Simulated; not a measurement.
## Run report: Mg64O64, single-point calculation (part 2 of 2)

Mg64O64 (P1, 128 atoms in the cell); DFT, PBE0, PAW, plane waves; cutoff 420 eV, 1×1×1 k-mesh, Fermi–Dirac smearing of 0.01 eV. The structure was built on a prototype by a generator.

### Output, continued
```
--- Forces (eV/Å), atoms counted from 1 ---
  atom   1  O     -1.53059586    -2.82014484     0.52008126
  atom   2  O      0.10326243     0.12005949     0.44172642
  atom   3  O     -1.41103003     0.68909615    -3.19637785
  atom   4  O      1.79147929    -0.76334968     2.03911829
  atom   5  O      0.12536967    10.88269155    -2.11586690
  atom   6  O      3.14646664     0.84233751     1.44318233
  atom   7  O      3.27953424    -0.82351499     3.15804791
  atom   8  O      1.44571202     1.03833312     1.41650241
  atom   9  O      1.87562124     4.15920706    -0.51325026
  atom  10  O      0.97588299    -2.23924066     4.44481938
  atom  11  O     -2.18025400     0.38504902    -0.33765076
  atom  12  O     -7.32216704    -1.51907778    -0.44648536
  atom  13  O     -3.03958146     2.68099767     3.93296120
  atom  14  O     -3.79298788     0.93011900     0.56449707
  atom  15  O      1.10845999     3.30488430    -1.84596277
  atom  16  O      0.32301095    10.75447161    -0.06540352
  atom  17  O     -2.23400903    -0.24648892     0.87577442
  atom  18  O      1.74589492     3.27622317     1.28922681
  atom  19  O     -1.45716660    -0.36141149     1.80068112
  atom  20  O     -0.81615557     3.46327112     0.74983806
  atom  21  O     -2.70173223    -0.04603497    -4.47110290
  atom  22  O      2.06985337     0.37170397    -3.54934184
  atom  23  O      1.37809559     1.12656331     0.27117445
  atom  24  O     -5.71708738     2.04776571    -1.01307602
  atom  25  O      3.46898601    -1.60477886     1.60842554
  atom  26  O     -0.75530906     0.53586475     5.93283195
  atom  27  O      1.54534310    -3.73578721    -1.55587216
  atom  28  O     -1.51544467    -4.90748321     2.63429843
  atom  29  O     -0.60396030    -8.78680450     1.46852324
  atom  30  O     -0.23747431     0.23482707     0.65614269
  atom  31  O      0.27251181     0.07698456    -5.25236081
  atom  32  O     -2.13525742    -3.37775228    -1.06754039
  atom  33  O     -1.02956928    -0.22909039    -0.24159016
  atom  34  O      0.80996790    -1.08641010    -3.46524273
  atom  35  O      1.13846747     1.00837739    -1.19505328
  atom  36  O      0.73748055    -0.76029045     0.22042631
  atom  37  O      2.55078013    -1.51214732     0.93589580
  atom  38  O     -1.75226655     3.18218720    -1.01320869
  atom  39  O      0.15178914    -0.39740312    -1.62065588
  atom  40  O      5.93015641    -0.04320919    -2.21253636
  atom  41  O     -3.22856302    -0.29455522     0.47160153
  atom  42  O     -2.07059227    -1.03598021     4.30351799
  atom  43  O      1.06313814    -0.10652573    -0.83206551
  atom  44  O     -1.66779424    -0.18411856     0.23835981
  atom  45  O     -1.62817677     9.37805792    -0.08754647
  atom  46  O     -0.59601762     1.42025019    11.85821569
  atom  47  O      1.23270492     1.84561707    -0.53687633
  atom  48  O     -3.85720382     0.24436035    -0.29214731
  atom  49  O      0.03202465     0.06352136     0.80585856
  atom  50  O      1.96001135     0.57494369    -1.25879105
  atom  51  O      1.59672559    -1.66245248     3.45842213
  atom  52  O      1.65182167    -0.40327843     1.81186731
  atom  53  O      0.03335592    -0.82244515     0.20357869
  atom  54  O      3.50027898     1.08146291     0.90795381
  atom  55  O     -0.50759276    -0.84158574     0.40780256
  atom  56  O      0.69632868    -0.34344463    -1.60500690
  atom  57  O     -0.91634916     1.44439847    -2.17858194
  atom  58  O      0.17582073     0.76172476    -8.49044056
  atom  59  O      2.36933423    -2.94167824    -1.76764520
  atom  60  O     -1.15544686    -1.41050148    -2.51096428
  atom  61  O      0.88068850     0.05316225    -1.87019270
  atom  62  O      2.14903734     0.80915206    -0.10339092
  atom  63  O     -0.83648298     0.12414133    -5.10558729
  atom  64  O     -2.11545296     2.56616021    -2.13022333
  atom  65  Mg     1.75956326     5.36645239     1.34575932
  atom  66  Mg     2.55760156    -0.02189534     1.50490682
  atom  67  Mg     0.74542511     3.56388657    -2.50175531
  atom  68  Mg     3.23355856    -0.85471305    -3.48458706
  atom  69  Mg     1.55839666    -1.20767127     1.36247553
  atom  70  Mg     2.43701346    -2.53917779     0.02027049
  atom  71  Mg     4.07433639    -0.45429750     1.16732485
  atom  72  Mg     0.28466902    -3.37336121    -3.92193045
  atom  73  Mg     1.56844670     4.04621719     3.15400726
  atom  74  Mg    -1.84863885    -1.23226796    -1.31750595
  atom  75  Mg    -4.09522904     1.19277676    -0.21617893
  atom  76  Mg     1.29443334    -0.06880096     3.29848864
  atom  77  Mg     0.54563052     1.38704276    -4.83124556
  atom  78  Mg    -0.89676564     0.44204959    -0.35428667
  atom  79  Mg    -1.35664650     9.25349716    -6.49600635
  atom  80  Mg     5.78777956    -1.27443625     1.08922450
  atom  81  Mg     1.31890074    -3.09084389     1.20982122
  atom  82  Mg     0.14711437     4.02479692    -3.90336211
  atom  83  Mg     2.99599944     0.06339243     7.48107242
  atom  84  Mg     0.66299498     0.88694016    -2.69800358
  atom  85  Mg    -0.38138525    -0.25582162     2.71838680
  atom  86  Mg    -3.81297026     0.62973280    -0.47737191
  atom  87  Mg     0.75497264    -4.52678721    -0.13476791
  atom  88  Mg    -1.00380064   -11.23309337    -0.27579643
  atom  89  Mg    -3.34919392    -4.29504625    -2.60462342
  atom  90  Mg    -1.09600581    -1.51365185    -0.73518812
  atom  91  Mg    -0.13690445    -8.67214111     4.82064945
  atom  92  Mg    -1.84039485     0.62085343    -0.37626255
  atom  93  Mg    -0.92648274    -1.01770267     2.20501599
  atom  94  Mg     2.52344349     0.74698690    -2.87254761
  atom  95  Mg     3.68264207    -2.19143659     1.50080996
  atom  96  Mg     0.26965005    -1.27540539    -1.04830782
  atom  97  Mg    -0.94807854     0.74774206    -1.36777131
  atom  98  Mg    -0.88417183    -4.66074374     0.69736519
  atom  99  Mg     0.38066617     3.41532360    -1.86173374
  atom 100  Mg    -1.45208807    -0.47332247     0.44092891
  atom 101  Mg     0.09303252     2.33006364     0.11595141
  atom 102  Mg    -2.77907918     2.21490235    -3.79200073
  atom 103  Mg    -1.19371130    -0.24643506     2.43844045
  atom 104  Mg    -0.68223532    -1.29745923    -1.06790561
  atom 105  Mg     0.54093317    -1.36463197    -0.42029681
  atom 106  Mg    -4.45884740     1.91862139    -0.05039757
  atom 107  Mg    -0.30134704     1.42719959    -2.15194931
  atom 108  Mg    -0.42397053    -1.36985602    -0.00616536
  atom 109  Mg    -0.16625775     4.37715520     0.47479619
  atom 110  Mg     0.21939930    -2.07436576     2.60996027
  atom 111  Mg     4.50607008     1.65659843     0.41987845
  atom 112  Mg     1.77767692    -2.32475103    -0.37300879
  atom 113  Mg     0.34041055    -0.42537522     5.63476445
  atom 114  Mg     4.74801252    -2.59546271     0.64771656
  atom 115  Mg    -0.56833567     0.35650708     0.31823246
  atom 116  Mg     4.28289230     2.04087246     1.27554331
  atom 117  Mg     1.02982013     0.63417301     0.56219347
  atom 118  Mg    -0.00371446     0.04881045     0.09169049
  atom 119  Mg    -0.21115436     1.12490666    -0.24204457
  atom 120  Mg     2.33620830    -1.13565933     4.45959129
  atom 121  Mg    -1.15436674     0.95115535    -0.37721160
  atom 122  Mg    -4.70078963    -0.11171310    -0.73508315
  atom 123  Mg    -1.81234586    -1.93430189     2.54133294
  atom 124  Mg    -2.78473059    -0.52700451     3.26633403
  atom 125  Mg    -6.81020930     2.15163515    -4.95383160
  atom 126  Mg     0.46799793    -0.90043233     0.19152036
  atom 127  Mg    -0.75522238   -12.45409410     1.27110428
  atom 128  Mg    -0.59419111    -0.79670243    -1.60925852
  max |Σ_I F_I| component: 4.86e-4 eV/Å
--- Band table (eV) ---
  k-point 0: bands = ["-72.8898", "-72.2207", "-72.0142", "-71.7654", "-71.6432", "-71.5432", "-71.5181", "-71.4675", "-71.3960", "-71.3078", ... 430 levels left out ..., "5.1211", "5.1351", "5.1685", "5.1881", "5.2471", "5.2573", "5.2696", "5.2851", "5.3225", "5.3464", "5.3650", "5.3794", "5.4301", "5.4711", "5.5072", "5.5391", "5.5591", "5.5808", "5.6384", "5.6693", "5.7034", "5.7231", "5.7470", "5.7932", "5.8004", "5.8251", "5.8610", "5.8876", "5.9180",
      "5.9463", "6.0170", "6.0363", "6.0787", "6.1001", "6.1296", "6.1475", "6.1939", "6.2209", "6.2421", "6.2726", "6.2840", "6.3170", "6.3423", "6.3655", "6.4116", "6.4414", "6.4946", "6.5372", "6.5621", "6.6004", "6.6629", "6.6779", "6.6990", "6.7563", "6.7730", "6.8181", "6.8948", "6.9171", "6.9496", "6.9971", "7.0685", "7.1387", "7.1596", "7.1729", "7.2474", "7.2867", "7.3855", "7.4831", "7.6214",
      "7.6570", "7.7586", "7.9076", "12.6955", "13.7566", "14.2884", "14.4888", "14.6570", "14.8558", "14.9567", "15.1779", "15.2936", "15.5101", "15.5782", "15.8334", "15.9356", "16.0488", "16.1583", "16.2159", "16.2955", "16.4908", "16.5552", "16.6446", "16.7037", "16.7340", "16.8381", "16.9119", "17.0893", "17.1378", "17.2059", "17.3409", "17.3894", "17.4521", "17.5221", "17.5868", "17.6140", "17.7002", "17.7837", "17.8345", "17.9338",
      "17.9672", "18.0335", "18.0783", "18.1226", "18.1354", "18.1831", "18.2259", "18.3256", "18.3890", "18.4427", "18.4742", "18.5278", "18.5432", "18.6106", "18.6973", "18.7138", "18.7460", "18.8141", "18.8512", "18.9359", "19.0055", "19.0591", "19.0930", "19.1546", "19.2240", "19.2537", "19.3422", "19.3738", "19.4003", "19.4114", "19.4922", "19.5094", "19.5727", "19.5923", "19.6533", "19.7323", "19.7881", "19.8261", "19.9015", "19.9269",
      "20.0082", "20.0540", "20.1107", "20.1518", "20.1822", "20.2113", "20.2634", "20.3078", "20.3759", "20.3970", "20.4166", "20.5125", "20.5209", "20.5917", "20.6072", "20.6430", "20.7161", "20.7338", "20.7547", "20.8121", "20.8580", "20.9198", "20.9394", "21.0359", "21.0626", "21.1385", "21.1565", "21.2070", "21.2318", "21.2853", "21.3284", "21.3700", "21.4591", "21.4784", "21.5453", "21.5966", "21.6223", "21.6441", "21.6861", "21.7928",
      "21.8388", "21.8532", "21.8800", "21.9279", "21.9876", "22.0263", "22.0359", "22.0860", "22.1250", "22.1559", "22.2363"]
--- Löwdin populations: 128 sites ---
  site symbol       q [e]
     0      O      7.4241
     1      O      7.4131
     2      O      7.4231
     3      O      7.3612
     4      O      7.4484
     5      O      7.3942
     6      O      7.4154
     7      O      7.3937
     8      O      7.4069
     9      O      7.4096
    10      O      7.3800
    11      O      7.4127
    12      O      7.4182
    13      O      7.4308
    14      O      7.4170
    15      O      7.4219
    16      O      7.3964
    17      O      7.4206
    18      O      7.3996
    19      O      7.4070
    20      O      7.4295
    21      O      7.4017
    22      O      7.4206
    23      O      7.3755
    24      O      7.3783
    25      O      7.4457
    26      O      7.4227
    27      O      7.4313
    28      O      7.4350
    29      O      7.3763
    30      O      7.4187
    31      O      7.4215
    32      O      7.4101
    33      O      7.4158
    34      O      7.4141
    35      O      7.4329
    36      O      7.3979
    37      O      7.3873
    38      O      7.4163
    39      O      7.4175
    40      O      7.4109
    41      O      7.4169
    42      O      7.4161
    43      O      7.4210
    44      O      7.4539
    45      O      7.4190
    46      O      7.4117
    47      O      7.3847
    48      O      7.4193
    49      O      7.3949
    50      O      7.3694
    51      O      7.4059
    52      O      7.4200
    53      O      7.4220
    54      O      7.3984
    55      O      7.4191
    56      O      7.3675
    57      O      7.4375
    58      O      7.4331
    59      O      7.3992
    60      O      7.4316
    61      O      7.4473
    62      O      7.4242
    63      O      7.3976
    64     Mg      8.4330
    65     Mg      8.4402
    66     Mg      8.4273
    67     Mg      8.4515
    68     Mg      8.4348
    69     Mg      8.4347
    70     Mg      8.4547
    71     Mg      8.4218
    72     Mg      8.4322
    73     Mg      8.4553
    74     Mg      8.4450
    75     Mg      8.4465
    76     Mg      8.4593
    77     Mg      8.4561
    78     Mg      8.4044
    79     Mg      8.4409
    80     Mg      8.4263
    81     Mg      8.4617
    82     Mg      8.4234
    83     Mg      8.4478
    84     Mg      8.4261
    85     Mg      8.4670
    86     Mg      8.4287
    87     Mg      8.4275
    88     Mg      8.4334
    89     Mg      8.4726
    90     Mg      8.4083
    91     Mg      8.4392
    92     Mg      8.4681
    93     Mg      8.4656
    94     Mg      8.4458
    95     Mg      8.4392
    96     Mg      8.4349
    97     Mg      8.4446
    98     Mg      8.4288
    99     Mg      8.4365
   100     Mg      8.4772
   101     Mg      8.4430
   102     Mg      8.4249
   103     Mg      8.4686
   104     Mg      8.4395
   105     Mg      8.4268
   106     Mg      8.4453
   107     Mg      8.4236
   108     Mg      8.4568
   109     Mg      8.4910
   110     Mg      8.4421
   111     Mg      8.4329
   112     Mg      8.4240
   113     Mg      8.4405
   114     Mg      8.4423
   115     Mg      8.4449
   116     Mg      8.4487
   117     Mg      8.4414
   118     Mg      8.4452
   119     Mg      8.4365
   120     Mg      8.4538
   121     Mg      8.4435
   122     Mg      8.4384
   123     Mg      8.4628
   124     Mg      8.4356
   125     Mg      8.4552
   126     Mg      8.4136
   127     Mg      8.4469
  spilling = 0.009110 (of n_electrons = 1024.000000)
```

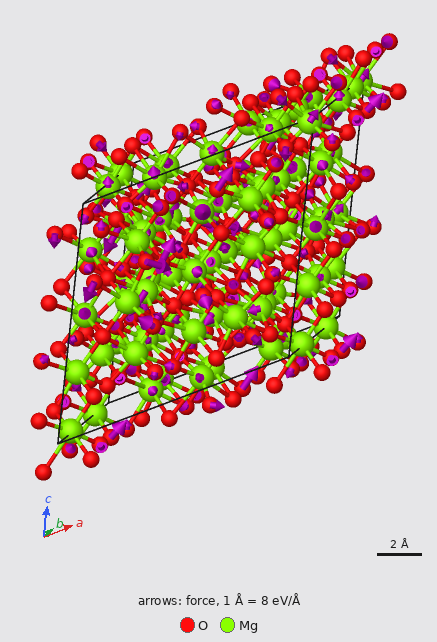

Fig. 1: Forces on the atoms as pink arrows (ball-and-stick view of the cell of the calculation, seen slightly off an axis; bonded neighbours outside the cell are drawn too); the smallest are left out. The largest act on Mg127 (12.54 eV/Å); O46 (11.96 eV/Å); Mg79 (11.39 eV/Å); Mg88 (11.28 eV/Å), among others. Atoms are counted from 1 in the order of the input and aren't labelled in the picture. 

### Results in brief

```tsv
quantity	value
outcome	converged
space group (tolerance 0.01 Å)	P1 (1)
electrons treated	1024
free energy	−159597.9297 eV
Fermi energy	10.302 eV
largest force (length of the vector)	12.542 eV/Å
hardware	7 threads of Arm Neoverse-V2, shared host
wall time	18 min (CPU time 1.7 h)
peak memory	12 GiB
```

### Remarks

The k-point mesh may be coarse for a cell of this size, so the results may not be converged.
